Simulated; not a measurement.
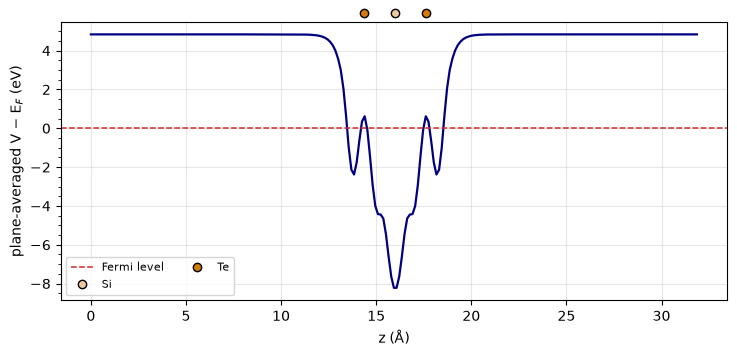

Figure. SiTe2 (slab). Plane average of the electrostatic potential (local pseudopotential plus Hartree) felt by an electron across the slab. Circles mark the heights of the atoms.

Not relaxed (largest force 0.5 eV/Å).

Level of theory: DFT HSE06+D3(BJ), scalar-relativistic, plane waves, PAW.

In a PAW calculation such maps are meaningful between the atoms, not at the nuclei.

Read off the work function of this surface.

Answer. The potential is flat in the vacuum, 4.84 eV above the Fermi level; this is the work function, the same on both faces.

What are the slab's thickness and the vacuum gap?

Answer. The outermost nuclei are 3.2 Å apart, in 3 atomic planes; the rest of the cell's height, 28.8 Å, is vacuum.

Timing: the HSE06+D3(BJ) single point behind this (3 atoms in its input) needed 13 min of wall time on one thread of Arm Neoverse V2, with a peak memory of 2.1 GiB. The host was shared with other jobs. The program was a development build.
